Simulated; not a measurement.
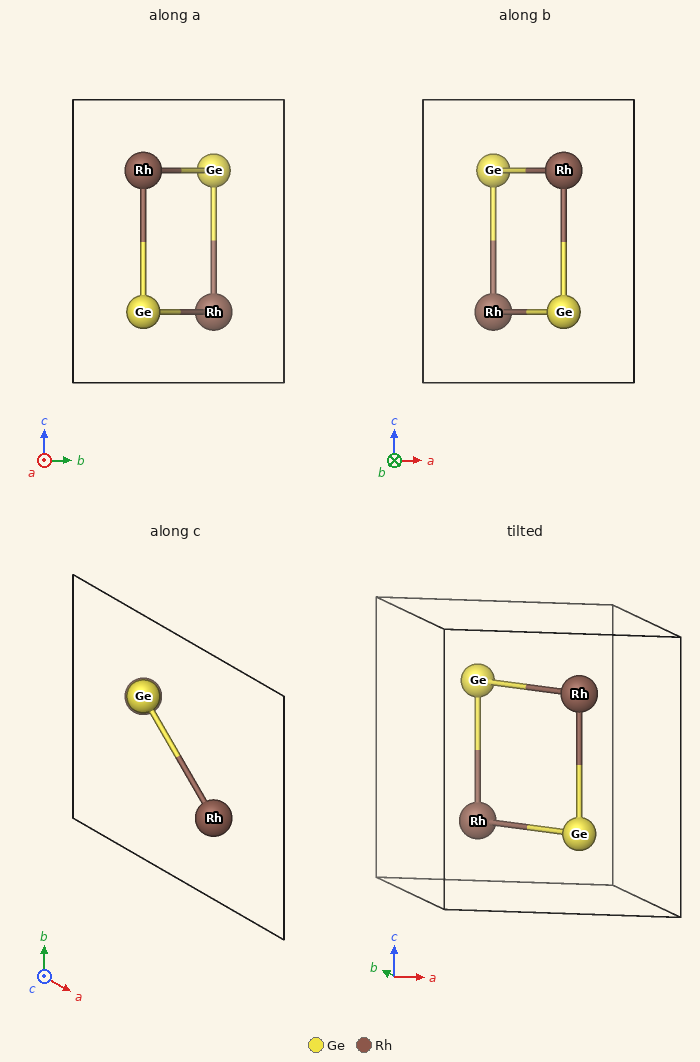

The image is a ball-and-stick drawing of a crystal, viewed along the a axis, along the b axis, along the c axis and slightly off an axis. The parallelepiped is the conventional unit cell.

Lattice parameters: a = 4.245 Å, b = 4.245 Å, c = 4.930 Å, α = 90.00°, β = 90.00°, γ = 120.00°.

Give the atomic positions as a table of Wyckoff sites.

Answer. Space group P6_3/mmc (No. 194).
```
atom  site       x       y       z
  Ge    2d  0.3333  0.6667  0.7500
  Rh    2c  0.3333  0.6667  0.2500
```

The initial geometry was a structure type filled with these elements by a generator (whether the compound takes this form wasn't checked). This is the structure after a relaxation with DFT PBE, scalar-relativistic, plane waves, PAW.

Time and hardware: the PBE cell relaxation behind this (4 atoms in its input) took 64 s on one thread of Arm Neoverse V1, with a peak memory of 0.52 GiB. The host was shared, so the time is rough. The program was a development build.
